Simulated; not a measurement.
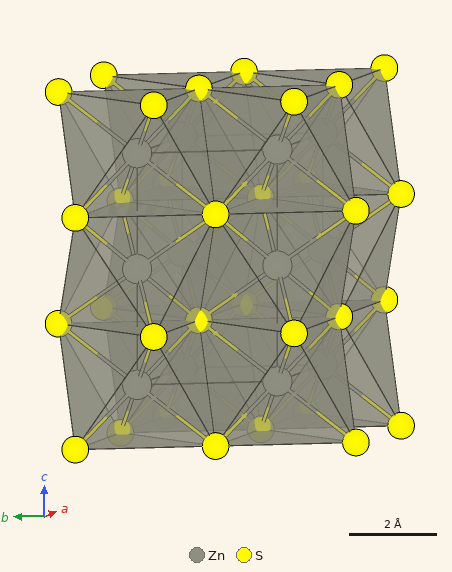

This is the input geometry for a relaxation of a crystal of ZnS (built on the NiAs type). Style: polyhedral. Shown: the cell of the calculation, from a free direction.

Computed with DFT, PBEsol, plane waves, PAW.

Input file:
```yaml
crystal:
  lattice:
    - [3.29847081, 0.0, 0.0]
    - [-1.649235405, 2.8565595151, 0.0]
    - [0.0, 0.0, 5.3765074203]
  atoms:
    - { symbol: Zn, position: [0.0, 0.0, 0.0] }
    - { symbol: Zn, position: [0.0, 0.0, 0.5] }
    - { symbol: S, position: [0.3333333333, 0.6666666667, 0.25] }
    - { symbol: S, position: [0.6666666667, 0.3333333333, 0.75] }
kpoints:
  mp_grid: { grid: [9, 9, 4] }
hamiltonian:
  xc: pbesol
scf:
  occupations: { method: fermi_dirac, width: 0.03 }
relax:
  f_tol: 0.01
  cell: {}
  max_steps: 120
```

Launched with:
```bash
dft run input.yaml --threads 2 --pin off --max-ram 2211MiB --backend cpu --events-out ev --progress --plain --runs-dir out
```

### Where does the relaxation end?

No atom moves by more than 0.005 Å relative to the cell. The drawn cell changes as follows: a = b 3.298 → 3.565 Å (+8.1 %), c 5.377 → 5.817 Å (+8.2 %); the volume changes by +26.4 %. Near-neighbour distances that change, for instance: Zn1–S3 2.331 → 2.520 Å. The space group stays P6_3/mmc (No. 194). Over 5 accepted moves (7 points after the start) the energy falls by 329 meV per atom. All forces vanish by symmetry, so only the cell relaxes. Pressure: 39.05 GPa at the start and 0.01 GPa at the end. At 2 points the geometry stayed and the basis and grid were re-selected for the new cell (energy shift of 3.3 meV per atom at most each time).

Final geometry:

```
Zn S
1.0
     3.56472    0.00000    0.00000
    -1.78236    3.08713    0.00000
     0.00000    0.00000    5.81666
Zn S
2 2
Direct
  0.00000 0.00000 0.00000
  0.00000 0.00000 0.50000
  0.33333 0.66667 0.25000
  0.66667 0.33333 0.75000
```

The end point in the same view:

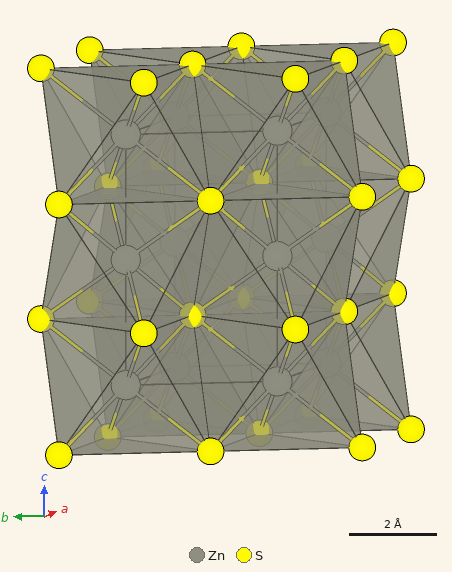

Cost: the PBEsol relaxation behind this (4 atoms in its input) needed 9.5 s of wall time on 2 threads of Arm Neoverse V1, with a peak memory of 0.35 GiB. The host was shared, and the program was a development build.
